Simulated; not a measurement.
InGa$_{3}$N$_{4}$

Input

```
crystal:
  lattice:
    - [3.2924899855, 0.0, 0.0]
    - [0.0, 6.621432883, 0.0]
    - [0.0, 0.0, 4.6741676641]
  atoms:
    - { symbol: Ga, position: [0.0, 0.7596151127, -0.0002339836] }
    - { symbol: "N", position: [0.5, 0.7680214554, 0.2359010592] }
    - { symbol: Ga, position: [0.5, 0.0, 0.4970831462] }
    - { symbol: "N", position: [0.0, 0.0, 0.739842437] }
    - { symbol: Ga, position: [0.0, 0.2403848873, -0.0002339836] }
    - { symbol: "N", position: [0.5, 0.2319785446, 0.2359010592] }
    - { symbol: In, position: [0.5, 0.5, 0.4989365393] }
    - { symbol: "N", position: [0.0, 0.5, 0.7928037264] }
kpoints:
  mp_grid: { grid: [8, 4, 6] }
hamiltonian:
  xc: r2scan
scf:
  occupations: { method: fermi_dirac, width: 0.02 }
relax:
  f_tol: 0.005
  cell: {}
output:
  write_density: true
  write_potential: true
  elf: true
  volumetric_format: npy
```

Launched as:

```sh
dft run input.yaml --threads 2 --pin off --max-ram 20275MiB --backend cpu --events-out ev --progress --plain --runs-dir out
```

Below, planes, directions and counts refer to the conventional cell (a = 3.26 Å, b = 6.55 Å, c = 4.62 Å, α = 90.00°, β = 90.00°, γ = 90.00°).

The fields are those of the relaxed geometry.

Space group Pmm2; started from the ordered alloy on zincblende lattice prototype, which need not be the ambient phase.

Method: DFT, r2SCAN, plane waves, PAW.

The density is the valence pseudo-density of a PAW calculation; it isn't the true density close to the nuclei.

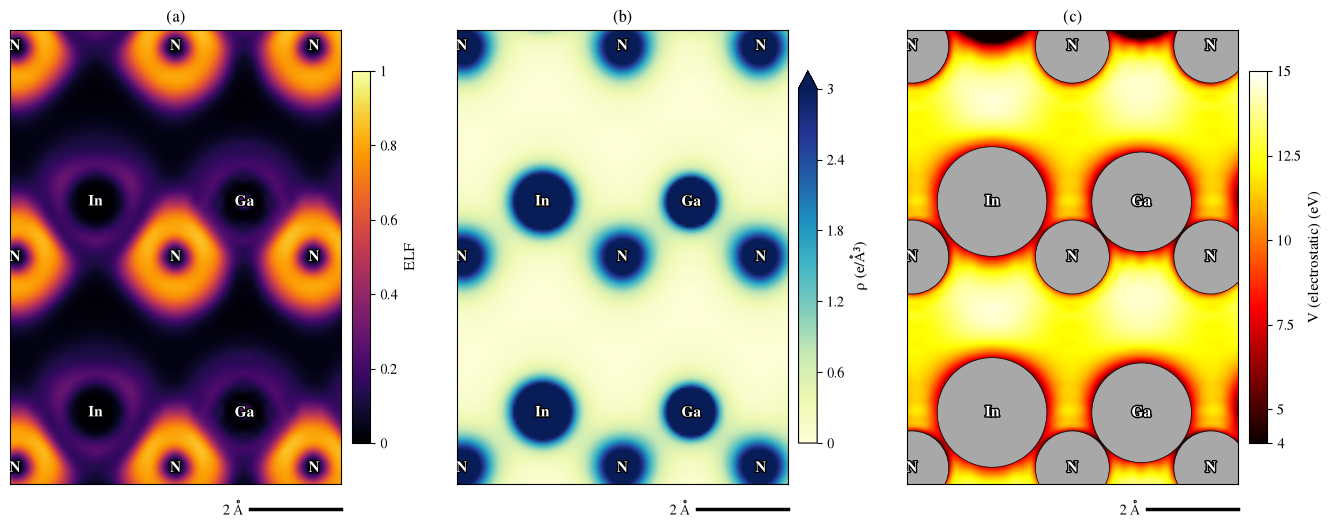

Figure 1. (a) electron localisation function; (b) valence electron density; (c) electrostatic potential (local pseudopotential plus Hartree) felt by an electron on the (100) plane of the conventional cell. Grey discs cover the atomic cores in the potential map.

**Describe what can be read from this map.**

Atoms in the plane: N, Ga and In. Ga–N (1.94 Å): the density is about 0.76 e/Å³ at the midpoint; the ELF peaks at about 0.85 in the valence shell of N, 0.7 Å from its nucleus, and is about 0.50 at the midpoint. In–N (2.14 Å): ρ is about 0.6 e/Å³ halfway; the ELF peaks at about 0.85 in the valence shell of N, 0.7 Å from its nucleus, and is about 0.25 at the midpoint; no shared electron pair shows on this line. Between the atoms the lowest density in this plane is 0.03 e/Å³. Outside the cores the potential energy rises away from the atoms and is highest about 1.9 Å from the nearest atoms; its zero is arbitrary.

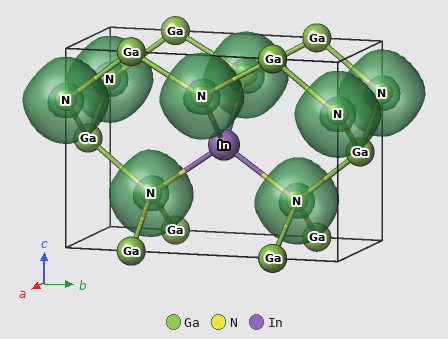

Figure 2. Isosurface of the ELF at 0.65 (green), seen slightly off an axis. Only the valence region is drawn (cores and ρ < 0.01 e/Å³ removed). Sticks mark near contacts.

**What do the ELF domains correspond to?**

At this value the surface marks out two regions on N in which the atom's valence shell and bonds are merged and two regions wrapped around N (the valence shell of each), counted in one cell of 8 atoms. Any copies at cell faces, edges or corners count once. Along the contacts the grid gives the following. In–N (2.12 Å): the ELF peaks at about 0.85 in the valence shell of N, 0.7 Å from its nucleus, and is about 0.25 at the midpoint: no localised pair shows between them.

**Does the calculation give a band gap?**

It is gapped, with a Kohn–Sham gap of 1.3 eV on the k-point mesh (the band edges may lie off the mesh, which would make the gap smaller).

Run time: the r2SCAN relaxation behind this (8 atoms in its input) took 1.7 min of wall time on 2 threads of AMD EPYC 7R13 (Zen 3), with a peak memory of 0.91 GiB. The host was shared with other jobs. The program was a development build.
